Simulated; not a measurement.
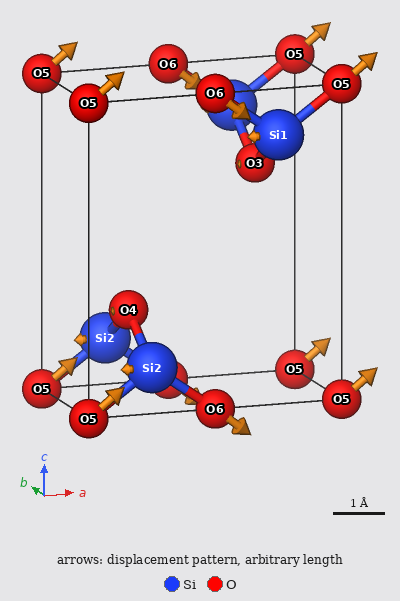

One vibrational mode of solid SiO₂ (a generated structure) at the zone centre. Displacements are drawn as orange arrows; their common scale and sign are arbitrary. Style: ball-and-stick. Shown: the cell of the calculation, slightly off an axis.

Level of theory: DFT PBE, scalar-relativistic, plane waves, PAW. Set-up: plane-wave cutoff 420 eV; k-point mesh 4 × 8 × 4; occupations fixed; no spin polarisation.

Frequencies are those without the non-analytic (LO–TO) term.

Q: What mode is this, and where does it lie in the spectrum?

A: This is the B₃u mode at 1069 cm⁻¹, optical level 13 of 14, counted from below (1 lower level is imaginary, so the structure is unstable), infrared-active by symmetry. Of the bonds it mainly stretches O–Si, some lengthening while others shorten; the kinetic energy is shared as O 79 %, Si 21 %. Its infrared intensity is 35 (D/Å)²/amu.

Run time: the PBE phonon run behind this needed 5.9 min (wall time) on one thread of Intel Xeon Platinum 8259CL (Skylake/Cascade Lake), with a peak memory of 1 GiB. The host was shared, so the time is rough. The program was a development build.
